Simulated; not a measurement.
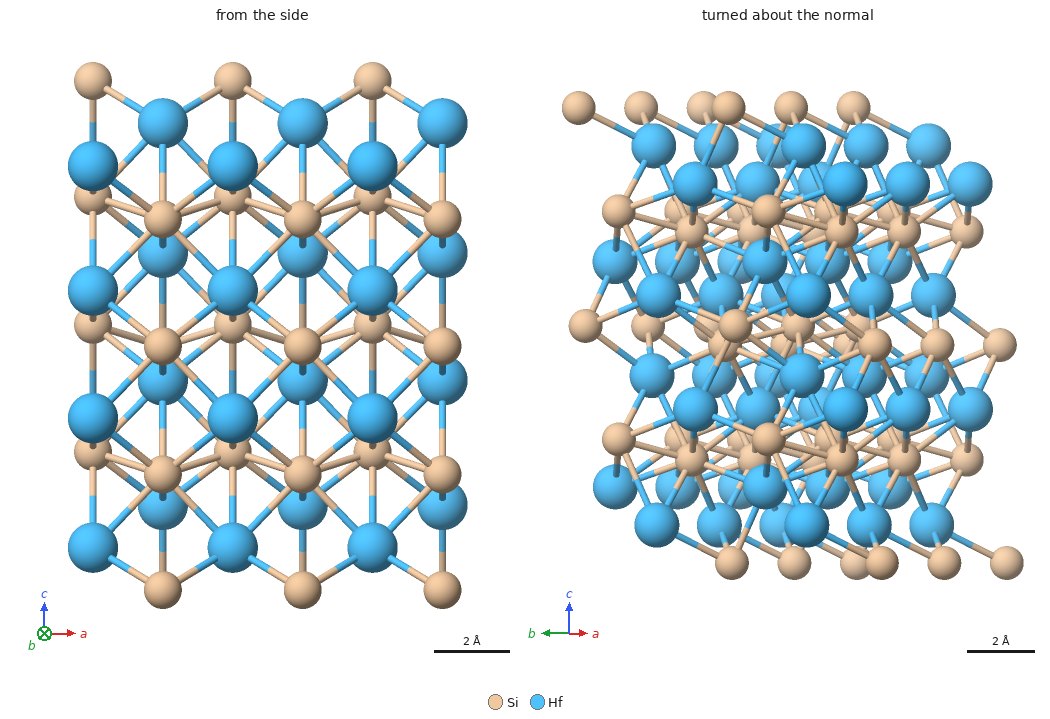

A ball-and-stick picture of a periodic slab, seen from the side and turned about the normal. The surface normal points up in side views; the vacuum is left out. 3×2 cells are drawn in the plane, with atoms at the edges repeated.

The cell holds 8 Hf, 8 Si. The slab was cut from bulk HfSi (Pnma).

Give the termination of both faces.

The top face ends in Si, the bottom face in Si. The two faces are alike.

What is its extent along the surface normal?

About 14 Å from the lowest to the highest atom.

Index the surface.

(1 0 0).

Method: DFT PBE+D3(BJ), scalar-relativistic, plane waves, PAW; a kinetic-energy cutoff of 420 eV, a 9×7×1 grid in reciprocal space, Gaussian smearing of 0.1 eV, no spin polarisation.

How much energy takes an electron from the Fermi level to the vacuum on each side?

4.64 eV on both faces.

The structure was taken from a structure type filled with these elements by a generator (whether the compound takes this form wasn't checked); a slab was cut from it. The atoms were relaxed in a fixed cell with the program, DFT PBE+D3(BJ), scalar-relativistic, plane waves, PAW.

Run time: the PBE+D3(BJ) relaxation behind this (16 atoms in its input) needed 8.1 min (wall time) on 4 threads of Arm Neoverse V1, with a peak memory of 2.5 GiB. The command was `dft run input.yaml --threads 4 --pin off --max-ram 9216MiB --backend cpu --events-out ev --progress --plain --runs-dir out`. The host was shared, and the program was a development build.
